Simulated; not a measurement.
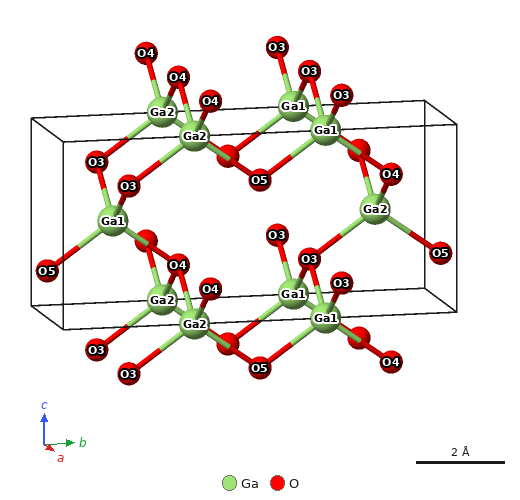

Solid Ga2O3 (a generated structure, set up in Imm2) (coarse preliminary run), before the relaxation. The picture is a ball-and-stick view of the conventional cell (2 times the calculation's cell), seen slightly off an axis. Lengths and directions refer to the drawn axes.

Method: DFT PBE, scalar-relativistic, plane waves, PAW.

The input:
```yaml
crystal:
  lattice:
    - [-1.54440328, 4.63320985, 2.18411607]
    - [1.54440328, -4.63320985, 2.18411607]
    - [1.54440328, 4.63320985, -2.18411607]
  atoms:
    - { symbol: Ga, position: [0.66666667, 0.0, 0.66666667] }
    - { symbol: Ga, position: [0.33333333, 0.0, 0.33333333] }
    - { symbol: O, position: [0.91666667, 0.75, 0.16666667] }
    - { symbol: O, position: [0.58333333, 0.75, 0.83333333] }
    - { symbol: O, position: [0.25, 0.75, 0.5] }
basis:
  ecutwfc: 420
kpoints:
  mp_grid: { grid: [6, 6, 6] }
hamiltonian:
  xc: pbe
scf:
  occupations: { method: gaussian, width: 0.1 }
  lower_state_search: "off"
output:
  forces: true
  stress: true
  eigenvalues: true
relax:
  adjacent_minimum: "off"
  f_tol: 0.04
  max_steps: 70
  cell: { stress_tol: 0.4 }
```

Command:
```bash
dft run input.yaml --threads 1 --pin off --max-ram 2560MiB --backend cpu --events-out ev --progress --plain --runs-dir out
```

### What does the optimiser find from here?

Over 6 accepted moves (8 points after the start) the energy falls by 152 meV per atom. The largest force component goes from 2.1 to 0.022 eV/Å. Pressure: 1.25 GPa at the start and 0.26 GPa at the end. The SCF was repeated twice at an unchanged geometry on a basis and grid sized afresh for the cell, which shifted the energy by 15.8 meV per atom at most. The largest moves relative to the cell, 0.48 Å, are those of O3 and O4. O4 goes along [0 −1 −1]. Largest moves by element: O 0.48 Å, Ga 0.04 Å. The volume changes by +18.9 %, with a 3.089 → 3.164 Å (+2.4 %), b 9.266 → 10.002 Å (+7.9 %), c 4.368 → 4.696 Å (+7.5 %). Near-neighbour distances that change, for instance: Ga1–O5 1.891 → 1.786 Å, Ga1–O4 1.892 → 1.913 Å. Among the angles between lasting bonds that change: Ga1–O5–Ga2 109.5° → 132.0°, Ga1–O3–Ga2 109.5° → 121.8°, O3–Ga1–O4 109.5° → 101.7°. The space group stays Imm2 (No. 44). The run took 56 s on 1 thread of Intel(R) Xeon(R) Platinum 8488C (Sapphire Rapids), with other jobs on the host, peak memory 0.45 GiB.

Step by step:

```tsv
step	E − E(0), meV/atom	largest force component, eV/Å	pressure, GPa	volume, Å³/atom	note
0	0.00	2.1055	1.25	12.503	
1	-99.83	1.1600	-3.69	13.881	
2	-128.37	0.4528	-0.99	14.272	
3	-133.46	0.1269	0.29	14.288	
4	-133.49	0.0410	-0.20	14.430	
5	-133.46	0.0131	-0.03	14.452	
6	-149.26	0.0204	1.48	14.452	same geometry, new basis
7	-150.22	0.0207	0.08	14.860	
8	-151.90	0.0216	0.26	14.860	same geometry, new basis
```

Final geometry:

```
Ga O
1.0
    -1.58181    5.00094    2.34809
     1.58181   -5.00094    2.34809
     1.58181    5.00094   -2.34809
Ga O
2 3
Direct
  0.66490 0.00181 0.66308
  0.33873 0.00181 0.33692
  0.90827 0.69964 0.20863
  0.49101 0.69964 0.79137
  0.34709 0.84709 0.50000
```

The end point in the same view:

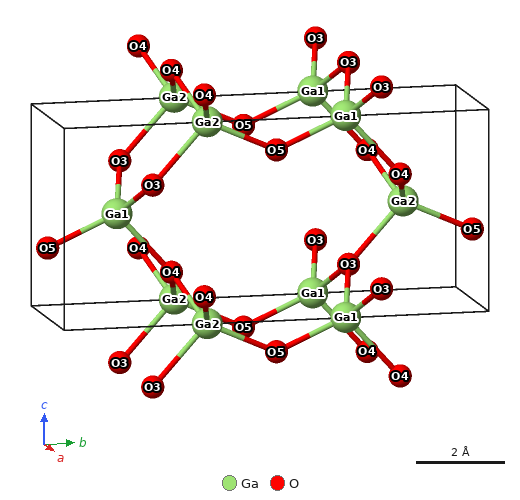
